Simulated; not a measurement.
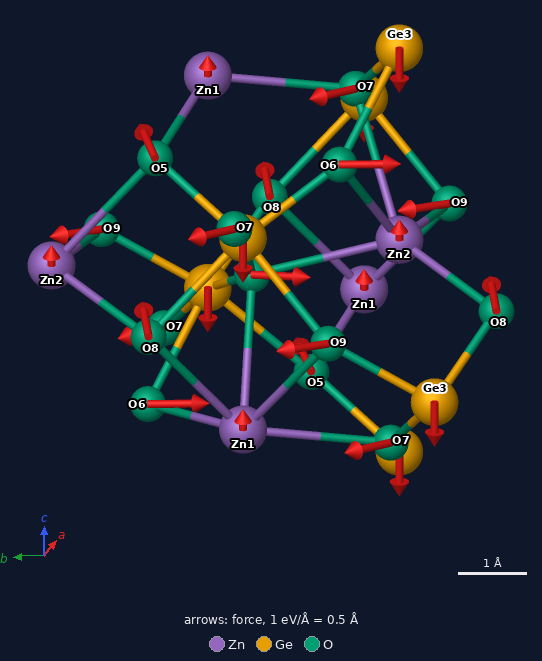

Starting geometry of solid ZnGeO3 (built on the NaNbO3-161 type type) with the computed forces as red arrows. A ball-and-stick model of the atoms within 4.2 Å of the atom that moves most (axes of the conventional cell (3 times the calculation's cell)), seen from a free direction. Lengths and directions refer to the drawn axes.

Computed with an electronic-structure code, DFT, PBEsol, plane waves, PAW. (plane-wave cutoff 420 eV; k-point mesh 6 × 6 × 6; occupations fermi dirac; smearing width 0.03 eV; no spin polarisation; cell and atoms relaxed; force threshold 0.01 eV/Å; at most 120 steps)

Is this structure relaxed? If not, where do the atoms go?

It isn't relaxed: the largest force vector, on O atoms, is 1.92 eV/Å. The atoms end up moving mostly along the starting forces (cosine between the two patterns 0.88). After 8 accepted moves (10 points after the start) the energy has fallen by 1.977 eV per cell of the calculation. Largest force component: 1.9 eV/Å at the start, 0.00022 eV/Å at the end. The pressure goes from −9.86 to −0.01 GPa. At 2 points the geometry stayed and the basis and grid were re-selected for the new cell (energy shift of 27.6 meV per cell of the calculation at most each time). The largest moves relative to the cell, 0.23 Å, are those of O atoms. Largest moves by element: O 0.23 Å, Zn 0.11 Å, Ge 0.08 Å. The volume changes by −7.7 %, with a = b 5.219 → 5.029 Å (−3.7 %), c 13.160 → 13.089 Å (−0.5 %). Some distances before and after: O–Zn 2.245 → 1.973 Å, O–Zn 2.376 → 2.269 Å, Ge–O 1.808 → 1.880 Å, Ge–O 2.021 → 1.961 Å. Among the angles between lasting bonds that change: Ge–O–Ge 153.4° → 142.0°, Zn–O–Ge 107.0° → 114.5°, Zn–O–Ge 95.2° → 99.2°. The space group stays R3c (No. 161). Cost: 100 s on 4 threads of Intel(R) Xeon(R) Processor @ 2.50GHz (Skylake/Cascade Lake) (shared host), peak memory 0.54 GiB.
